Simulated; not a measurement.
# Run report: RbYbO$_{2}$, single-point calculation

The run: single-point calculation of RbYbO$_{2}$ (R-3m, 4 atoms in the cell). Method and program: DFT, PBE, plane waves, PAW, Ueff = 8 eV on Yb f.

The structure was built on a prototype by a generator; it need not be a known phase. The run did not end well.

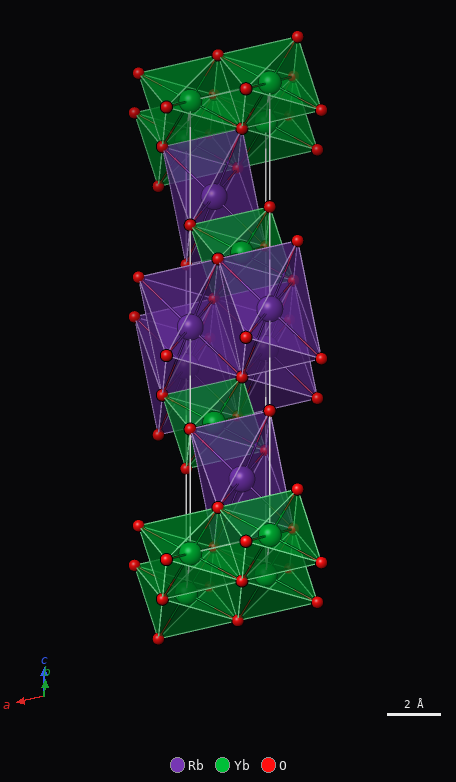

**Figure 1.** The input geometry (polyhedral view of the cell 3 times as large as that of the calculation, set on its symmetry axes, seen at an oblique angle; polyhedra are completed across the faces of the cell). An atom can appear more than once, as a periodic image.

Input file:
```yaml
crystal:
  lattice:
    - [1.70604297586, 0.9849843713616, 6.405480193487]
    - [-1.70604297586, 0.9849843713616, 6.405480193487]
    - [-2.004412967099e-33, -1.969968742723, 6.405480193487]
  atoms:
    - { symbol: Rb, position: [0.5, 0.5, 0.5] }
    - { symbol: Yb, position: [4.716987436078e-19, 4.716987436078e-19, 4.716987436078e-19], spin: 1.0 }
    - { symbol: O, position: [0.2746071033358, 0.2746071033358, 0.2746071033358] }
    - { symbol: O, position: [0.7253928966642, 0.7253928966642, 0.7253928966642] }
basis:
  ecutwfc: 420
  ecutrho_ratio: 4
kpoints:
  mp_grid: { grid: [8, 8, 8] }
hamiltonian:
  xc: pbe
  hubbard: { sites: [{ species: Yb, l: f, u_eff: 8.0 }], double_counting: amf }
scf:
  occupations: { method: gaussian, width: 0.05 }
output:
  forces: true
  stress: true
  write_density: true
  write_potential: true
  elf: true
  volumetric_format: npy
magnetization:
  spin_polarized: true
```

Run as:
```bash
dft run input.yaml --threads 4 --pin off --max-ram 9216MiB --backend cpu --events-out ev --progress --plain --runs-dir out
```

What the program printed:
```
basis.fft_grid_basis auto: the FFT boxes are laid along the combinations [[1, -1, 0], [0, 1, 0], [0, -1, 1]] of the cell's own vectors, 3.412, 6.702 and 3.412 Å long. The dense box has 24×45×24 points. Along the cell's own vectors, as sized, it would have 45×45×45, 3.52 times as many. Of the 12 symmetry operations that the crystal satisfies within crystal.symmetry.tolerance (time reversal apart; of a slab, those that keep its plane) the dense box along the cell's own vectors carries 12, and the one as laid loses 8 of those. basis.fft_grid_basis: typed keeps the cell's own vectors: state it where this run's energies or levels are differenced outside the engine with another run's, or held beside a run that keeps those vectors. Those combinations have planes normal to reciprocal vector 3, as the cell's own vectors have. Each planar average written beside output.write_density, output.write_potential has a row for each plane of the box: 24. The volumetric files lie along those combinations, not along the cell's own vectors: a cube or XSF file states them, and fields.json those of NumPy files.
Rb: projections on atomic orbitals take those of the free atom [Ar 3d10] 4s2 4p6 5s1, of charge +0.00 (hamiltonian.pseudopotentials.projection_atoms); the dataset's partial waves leave at most 2.5e-6 of an orbital's norm unspanned inside its sphere
Yb: projections on atomic orbitals take those of the free atom [Kr 4d10] 4f14 5s2 5p6 5d0 6s2, of charge +0.00 (hamiltonian.pseudopotentials.projection_atoms); the dataset's partial waves leave at most 1.5e-4 of an orbital's norm unspanned inside its sphere
O: projections on atomic orbitals take those of the free atom [He] 2s2 2p4, of charge +0.00 (hamiltonian.pseudopotentials.projection_atoms); the dataset's partial waves leave at most 1.9e-8 of an orbital's norm unspanned inside its sphere
Engine: dft, x86_64-unknown-linux-gnu
Pseudopotentials: kind: paw
Pseudopotential: Rb, paw, valence charge 9, recommended cutoff 420 eV (normal), Rb.paw
Pseudopotential: Yb, paw, valence charge 24, recommended cutoff 420 eV (normal), Yb.paw
Pseudopotential: O, paw, valence charge 6, recommended cutoff 420 eV (normal), O.paw
Functional definition: PBE
  parameter kappa = 0.804
  parameter beta = 0.06672455060314922
  exchange = pbe_x(kappa = kappa, mu = beta*pi^2/3)
  correlation = pbe_c(beta = beta)
Crystal: 4 atoms, lattice volume = 64.584 Å³
Basis set: ecut = 420 eV, 1245 PW (Γ), FFT grids on a1−a2, a2, −a2+a3, exchange–correlation on 48×90×48 points (8 copies of the dense FFT grid, shifted against one another)
Bands: 28, of which v1, the nominal top of the filled ones, is band 23 counted from 1 (22 counted from 0)
Symmetry: 12 space group operations
Space group: R-3m (ITA 166), of the structure as read, at distance tolerance 4.0e-5 Å
Magnetic group: BNS 166.97 (UNI 1327), of the structure as read, at distance tolerance 4.0e-5 Å
k-points: 65 of 512
Non-local potential: Rb, projectors of the file, l = 0: 3, l = 1: 2, l = 2: 2
Non-local potential: Yb, projectors of the file, l = 0: 3, l = 1: 2, l = 2: 2, l = 3: 3
Non-local potential: O, projectors of the file, l = 0: 2, l = 1: 2, l = 2: 1
PAW form: soft (Blöchl's): semilocal exchange-correlation on the pseudo side does not see the compensation charge
PAW one-centre angular grid: Rb, 110 points (default); XC on 64 Gauss nodes
PAW one-centre angular grid: Yb, 590 points (default); XC on 64 Gauss nodes
PAW one-centre angular grid: O, 110 points (default); XC on 64 Gauss nodes
Initial density: superposition of atomic densities (chi_scale 0.1, normalization cell, long waves kept (reshape's long-wave potential 0.29 eV rms))
Starting moments: Σ|m| = 1 μB on 1 of 4 sites
Initial wavefunctions: pseudopotential atomic-orbital guess
Functional: x = pbe(κ = 0.804, μ = 0.2195149727645171), c = pbe(β = 0.06672455060314922)
SCF iter   1: F=—  HF=-18209.543470 eV  |F-HF|=—  |Δ(HF+E_count)|=         —  Δρ=4.26e-1 (↑6.16e-2 ↓4.26e-1)  dr2=2.15e2  dr2_m=2.24e1  M=3.991 μB ∫|m|=3.991 μB  β_m=1.00  ethr=3.10e-3  ⟨swp⟩=8.4  Hψ=20145  notcnv=0
preconditioner: auto → Kerker (q_TF=auto, 2.569 Å⁻¹)  [metal: Δε(μ)=0.001 eV  Ē_g=11.458 eV  σ=0.050 eV  W_gap=0.02  n_scr=22 (ndim 8)  ℏωp=29.6 eV  f_vac=0.000  D(μ)=26.76/eV (n_scr^D=706)]
spin=Collinear: Kerker preconditioning applied to the charge; magnetization (m = ρ↑ − ρ↓) channel mixes plain (no charge-response kernel on spin).
SCF iter   2: F=—  HF=-18223.827574 eV  |F-HF|=—  |Δ(HF+E_count)|=    1.43e1  Δρ=3.44e-1 (↑1.16e-1 ↓3.44e-1)  dr2=3.02e1  dr2_m=2.97e1  M=0.231 μB ∫|m|=0.441 μB  β_m=0.30  ethr=3.10e-3  ⟨swp⟩=4.9  Hψ=12148  notcnv=0  defer=3
SCF iter   3: F=—  HF=-18200.888126 eV  |F-HF|=—  |Δ(HF+E_count)|=    2.29e1  Δρ=1.79e-1 (↑8.92e-2 ↓1.79e-1)  dr2=4.76e0  dr2_m=1.04e1  M=0.924 μB ∫|m|=1.031 μB  β_m=0.30  ethr=3.10e-3  ⟨swp⟩=4.4  Hψ=10835  notcnv=0  defer=150
SCF iter   4: F=—  HF=-18203.410859 eV  |F-HF|=—  |Δ(HF+E_count)|=    2.52e0  Δρ=1.13e-1 (↑9.62e-2 ↓1.13e-1)  dr2=4.02e1  dr2_m=7.25e-2  M=2.123 μB ∫|m|=2.167 μB  β_m=1.00  ethr=3.10e-3  ⟨swp⟩=5.4  Hψ=11596  notcnv=0  defer=145
SCF iter   5: F=—  HF=-18202.085327 eV  |F-HF|=—  |Δ(HF+E_count)|=    1.33e0  Δρ=1.22e-1 (↑5.34e-2 ↓1.22e-1)  dr2=2.36e0  dr2_m=4.49e0  M=1.000 μB ∫|m|=1.066 μB  β_m=0.30  ethr=3.10e-3  ⟨swp⟩=4.8  Hψ=11208  notcnv=0  defer=87
SCF iter   6: F=—  HF=-18202.802845 eV  |F-HF|=—  |Δ(HF+E_count)|=   7.18e-1  Δρ=5.63e-2 (↑3.69e-2 ↓5.63e-2)  dr2=2.59e-1  dr2_m=1.26e0  M=1.000 μB ∫|m|=1.066 μB  β_m=0.30  ethr=3.10e-3  ⟨swp⟩=2.9  Hψ=7205  notcnv=0  defer=142
SCF iter   7: F=—  HF=-18203.805415 eV  |F-HF|=—  |Δ(HF+E_count)|=    1.00e0  Δρ=5.30e-2 (↑2.37e-2 ↓5.30e-2)  dr2=7.86e-1  dr2_m=8.41e-1  M=1.000 μB ∫|m|=1.048 μB  β_m=0.30  ethr=5.75e-4  ⟨swp⟩=4.3  Hψ=10501  notcnv=0  defer=158
SCF iter   8: F=—  HF=-18203.828693 eV  |F-HF|=—  |Δ(HF+E_count)|=   2.33e-2  Δρ=2.25e-2 (↑2.25e-2 ↓1.81e-2)  dr2=3.01e-2  dr2_m=2.38e-1  M=1.000 μB ∫|m|=1.052 μB  β_m=0.30  ethr=5.75e-4  ⟨swp⟩=4.8  Hψ=9974  notcnv=0  defer=192
SCF iter   9: F=—  HF=-18204.129277 eV  |F-HF|=—  |Δ(HF+E_count)|=   3.01e-1  Δρ=1.47e-2 (↑1.47e-2 ↓1.39e-2)  dr2=8.00e-3  dr2_m=1.20e-1  M=1.000 μB ∫|m|=1.045 μB  β_m=1.00  ethr=6.69e-5  ⟨swp⟩=2.8  Hψ=8108  notcnv=0  defer=159
SCF iter  10: F=—  HF=-18204.293677 eV  |F-HF|=—  |Δ(HF+E_count)|=   1.64e-1  Δρ=1.90e-3 (↑1.21e-3 ↓1.90e-3)  dr2=4.72e-3  dr2_m=4.96e-4  M=1.000 μB ∫|m|=1.030 μB  β_m=1.00  ethr=1.78e-5  ⟨swp⟩=2.6  Hψ=7205  notcnv=0  defer=159
SCF iter  11: F=—  HF=-18204.359889 eV  |F-HF|=—  |Δ(HF+E_count)|=   6.62e-2  Δρ=1.15e-3 (↑9.14e-4 ↓1.15e-3)  dr2=2.66e-3  dr2_m=4.02e-5  M=1.000 μB ∫|m|=1.028 μB  β_m=1.00  ethr=1.05e-5  ⟨swp⟩=2.9  Hψ=7895  notcnv=0  defer=159
SCF iter  12: F=—  HF=-18204.394924 eV  |F-HF|=—  |Δ(HF+E_count)|=   3.50e-2  Δρ=1.02e-3 (↑1.02e-3 ↓1.01e-3)  dr2=3.42e-3  dr2_m=2.62e-5  M=1.000 μB ∫|m|=1.027 μB  β_m=1.00  ethr=5.91e-6  ⟨swp⟩=3.0  Hψ=8812  notcnv=0  defer=158
SCF iter  13: F=—  HF=-18204.411894 eV  |F-HF|=—  |Δ(HF+E_count)|=   1.70e-2  Δρ=1.22e-3 (↑1.22e-3 ↓9.39e-4)  dr2=2.71e-3  dr2_m=1.48e-5  M=1.000 μB ∫|m|=1.028 μB  β_m=1.00  ethr=5.91e-6  ⟨swp⟩=2.1  Hψ=7122  notcnv=0  defer=158
SCF iter  14: F=—  HF=-18204.421401 eV  |F-HF|=—  |Δ(HF+E_count)|=   9.51e-3  Δρ=1.02e-3 (↑1.02e-3 ↓8.46e-4)  dr2=1.99e-3  dr2_m=2.41e-5  M=1.000 μB ∫|m|=1.029 μB  β_m=1.00  ethr=5.91e-6  ⟨swp⟩=1.1  Hψ=3490  notcnv=0  defer=158
SCF iter  15: F=—  HF=-18204.426681 eV  |F-HF|=—  |Δ(HF+E_count)|=   5.28e-3  Δρ=6.69e-4 (↑6.69e-4 ↓5.64e-4)  dr2=9.28e-4  dr2_m=1.36e-5  M=1.000 μB ∫|m|=1.030 μB  β_m=0.30  ethr=4.41e-6  ⟨swp⟩=1.0  Hψ=3482  notcnv=0  defer=158
Mixer restart at iter 15: flushing history
spin-set hold released at iteration 15 (site moments contracting): the magnetisation degrees of freedom join the quasi-Newton model from the next iteration; the mixer history was flushed
SCF iter  16: F=—  HF=-18204.429893 eV  |F-HF|=—  |Δ(HF+E_count)|=   3.21e-3  Δρ=5.01e-4 (↑3.79e-4 ↓5.01e-4)  dr2=3.41e-4  dr2_m=3.69e-5  M=1.000 μB ∫|m|=1.031 μB  β_m=0.65  ethr=2.06e-6  ⟨swp⟩=2.0  Hψ=5067  notcnv=0  defer=158
SCF iter  17: F=—  HF=-18204.437255 eV  |F-HF|=—  |Δ(HF+E_count)|=   7.36e-3  Δρ=8.52e-4 (↑3.80e-4 ↓8.52e-4)  dr2=4.06e-4  dr2_m=1.05e-4  M=1.000 μB ∫|m|=1.033 μB  β_m=0.82  ethr=7.58e-7  ⟨swp⟩=2.7  Hψ=6934  notcnv=0  defer=158
SCF iter  18: F=—  HF=-18204.440341 eV  |F-HF|=—  |Δ(HF+E_count)|=   3.09e-3  Δρ=7.57e-4 (↑3.46e-4 ↓7.57e-4)  dr2=2.73e-4  dr2_m=8.07e-5  M=1.000 μB ∫|m|=1.034 μB  β_m=0.36  ethr=7.58e-7  ⟨swp⟩=3.0  Hψ=8615  notcnv=0  defer=158
SCF iter  19: F=—  HF=-18204.441841 eV  |F-HF|=—  |Δ(HF+E_count)|=   1.50e-3  Δρ=6.02e-4 (↑2.81e-4 ↓6.02e-4)  dr2=2.16e-4  dr2_m=4.73e-5  M=1.000 μB ∫|m|=1.034 μB  β_m=0.48  ethr=6.08e-7  ⟨swp⟩=2.1  Hψ=7671  notcnv=0  defer=158
SCF iter  20: F=—  HF=-18204.444975 eV  |F-HF|=—  |Δ(HF+E_count)|=   3.13e-3  Δρ=2.40e-4 (↑7.20e-5 ↓2.40e-4)  dr2=1.76e-5  dr2_m=1.15e-5  M=1.000 μB ∫|m|=1.034 μB  β_m=0.81  ethr=4.80e-7  ⟨swp⟩=3.0  Hψ=8322  notcnv=0  defer=158
SCF iter  21: F=—  HF=-18204.446077 eV  |F-HF|=—  |Δ(HF+E_count)|=   1.10e-3  Δρ=6.89e-5 (↑3.72e-5 ↓6.89e-5)  dr2=5.67e-6  dr2_m=5.44e-7  M=1.000 μB ∫|m|=1.034 μB  β_m=0.91  ethr=3.92e-8  ⟨swp⟩=3.2  Hψ=9525  notcnv=0  defer=158
SCF iter  22: F=—  HF=-18204.446092 eV  |F-HF|=—  |Δ(HF+E_count)|=   1.50e-5  Δρ=4.81e-5 (↑1.97e-5 ↓4.81e-5)  dr2=1.26e-6  dr2_m=2.40e-7  M=1.000 μB ∫|m|=1.034 μB  β_m=0.76  ethr=1.26e-8  ⟨swp⟩=3.0  Hψ=7805  notcnv=0  defer=158
SCF iter  23: F=—  HF=-18204.446118 eV  |F-HF|=—  |Δ(HF+E_count)|=   2.51e-5  Δρ=1.07e-5 (↑9.30e-6 ↓1.07e-5)  dr2=5.25e-7  dr2_m=2.61e-9  M=1.000 μB ∫|m|=1.034 μB  β_m=0.88  ethr=2.79e-9  ⟨swp⟩=3.0  Hψ=8534  notcnv=0  defer=158
SCF iter  24: F=—  HF=-18204.446118 eV  |F-HF|=—  |Δ(HF+E_count)|=   3.57e-7  Δρ=5.27e-6 (↑4.82e-6 ↓5.27e-6)  dr2=2.87e-7  dr2_m=6.41e-10  M=1.000 μB ∫|m|=1.034 μB  β_m=0.94  ethr=1.17e-9  ⟨swp⟩=2.0  Hψ=5935  notcnv=0  defer=158
SCF iter  25: F=-18204.446118 eV  HF=-18204.446118 eV  |F-HF|=5.29e-8  |Δ(HF+E_count)|=   1.59e-8  Δρ=2.02e-6 (↑1.84e-6 ↓2.02e-6)  dr2=5.33e-8  dr2_m=1.72e-10  M=1.000 μB ∫|m|=1.034 μB  ethr=2.22e-10  ⟨swp⟩=16.1  Hψ=38005  notcnv=0
SCF 1 converged in 25 iterations: F = -18204.446118 eV  dr2 = 5.33e-8
  greatest PAW one-centre occupation: 0.998 electrons in one spin orbital (limit 2), on the Yb atom at site 1 (counted from 0), in its partial waves of l = 0
Symmetry: 4 space group operations
k-points: 150 of 512
Initial density: read from a saved state, or passed on in memory by an earlier SCF of this step, an earlier step, the calling program or the single point that the run made first
Starting moments: Σ|m| = 1 μB on 1 of 4 sites; this step starts from the density that it was given
Initial wavefunctions: those read from a saved state, or passed on in memory by an earlier step or the calling program
iter 1 solved again at ethr=1.18e-10 eV; its pass at ethr=2.22e-6 eV (dr2=5.33e-8 eV) is discarded
SCF iter   1: F=—  HF=-18204.446118 eV  |F-HF|=—  |Δ(HF+E_count)|=         —  Δρ=2.02e-6 (↑1.84e-6 ↓2.02e-6)  dr2=5.33e-8  dr2_m=1.72e-10  M=1.000 μB ∫|m|=1.034 μB  ethr=1.18e-10  ⟨swp⟩=1.0  Hψ=49709  notcnv=0
preconditioner: auto → Resta (q_TF=auto, 2.569 Å⁻¹)  ε∞=5.2  [insulator: Δε(μ)=3.369 eV  Ē_g=14.868 eV  σ=0.050 eV  W_gap=1.00  n_scr=22 (ndim 8)  ℏωp=30.3 eV  f_vac=0.029  D(μ)=0.00/eV (n_scr^D=0)  ε∞_Penn≈5.2]
spin=Collinear: Resta preconditioning applied to the charge; magnetization (m = ρ↑ − ρ↓) channel mixes plain (no charge-response kernel on spin).
SCF iter   2: F=—  HF=-18204.446103 eV  |F-HF|=—  |Δ(HF+E_count)|=   1.52e-5  Δρ=1.40e-5 (↑1.40e-5 ↓8.41e-6)  dr2=7.06e-8  dr2_m=2.32e-8  M=1.000 μB ∫|m|=1.034 μB  ethr=2.22e-10  ⟨swp⟩=4.7  Hψ=57227  notcnv=0
```

Outcome:

```csv
quantity,value
outcome,stopped at the time limit
space group (tolerance 0.01 Å),R-3m (166)
hardware,"4 threads of AMD EPYC (Zen 3), 189 GiB of memory available, shared host"
wall time,96 s (CPU time 5.5 min)
peak memory,1.6 GiB
```

Settings chosen away from the usual ones: hamiltonian.hubbard = {"sites": [{"species": "Yb", "l": "f", "u_eff": 8.0}], "double_counting": "amf"}. The run was cut off by its time limit, so the output is incomplete.
